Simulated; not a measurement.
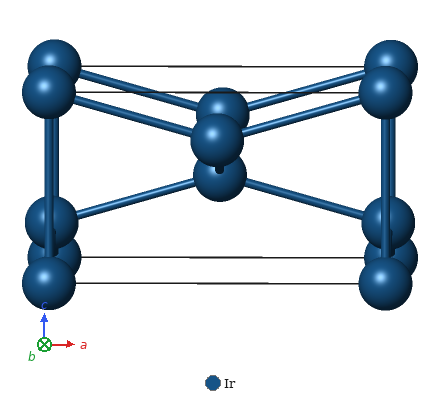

Ir (I4_1/amd, No. 141): the geometry relaxed with DFT r2SCAN, scalar-relativistic, plane waves, PAW; the starting structure was generated, so it need not be a known form of this composition.

Space group I4_1/amd:1 (No. 141). a = 4.817 Å, b = 4.817 Å, c = 2.741 Å, α = 90.00°, β = 90.00°, γ = 90.00°
```csv
atom,site,symmetry,x,y,z
Ir,4a,-4m2,0.0000,0.0000,0.0000
```

### What will a dark-field STEM-like image along [111] show? The image is simulated as a sum over atoms of Z^1.7, blurred by a 0.93 Å probe (no channelling). The probe carries 15 % of its weight in a tail 2.5 times as wide. Shot noise was added.

The columns repeat on a centred rectangular net of 2.54 × 6.81 Å (plane group c2mm). All columns are alike (Ir). The shortest distance between visible columns is 1.70 Å in projection. Along the beam the structure repeats every 3.67 Å (by the cell; the image doesn't show it).

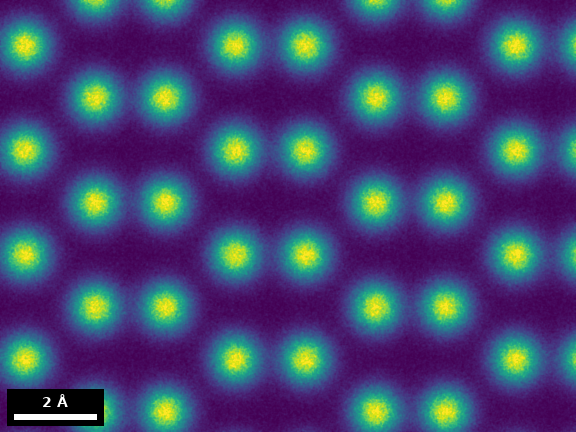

The simulated image.

The r2SCAN cell relaxation behind this (2 atoms in its input) needed 3.2 min on one thread (processor not recorded). The program was a development build.
